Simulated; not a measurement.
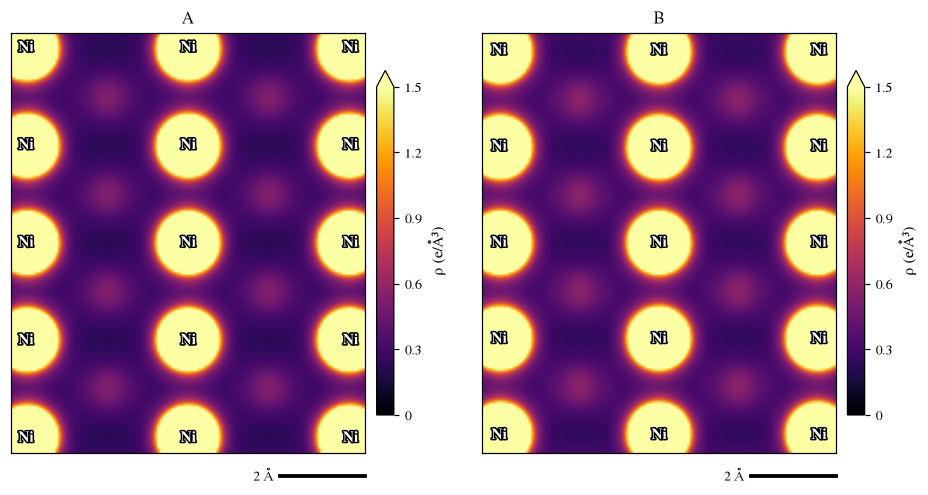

Ni. The valence electron density of two cells that differ in size, on the (100) plane of each (indices in the axes of the calculation cell), at one length scale and on one colour scale: A has 9.7 Å³ an atom and B 9.3.

Level of theory: DFT, PBEsol, plane waves (420 eV) with PAW, scalar-relativistic.

Core electrons are frozen (PAW), and the valence fields are smoothed inside the atomic spheres.

The larger cell:

```
CELL_PARAMETERS angstrom
3.82302 0.00000 0.00000
-1.91151 3.31083 0.00000
0.00000 0.00000 2.29925
ATOMIC_POSITIONS crystal
Ni 0.00000 0.00000 0.00000
Ni 0.33333 0.66667 0.50000
Ni 0.66667 0.33333 0.50000
```

The smaller cell: a = 3.767 Å, b = 3.767 Å, c = 2.265 Å, α = 90.00°, β = 90.00°, γ = 120.00°.

What changes from the larger cell to the smaller?

Answer. From the larger cell to the smaller, one Ni–Ni contact goes from 2.30 to 2.27 Å, and the density at its midpoint from 0.43 to 0.46 e/Å³; the pressure goes from 23 to 39 GPa.

Time and hardware: of two timed runs behind this (PBEsol equation of state; inputs of 3 atoms), the shorter took 5 s of wall time and the longer 6.2 s, on 2 threads of Intel Xeon Platinum 8375C (Ice Lake). The hosts were shared with other jobs. The program was a development build.
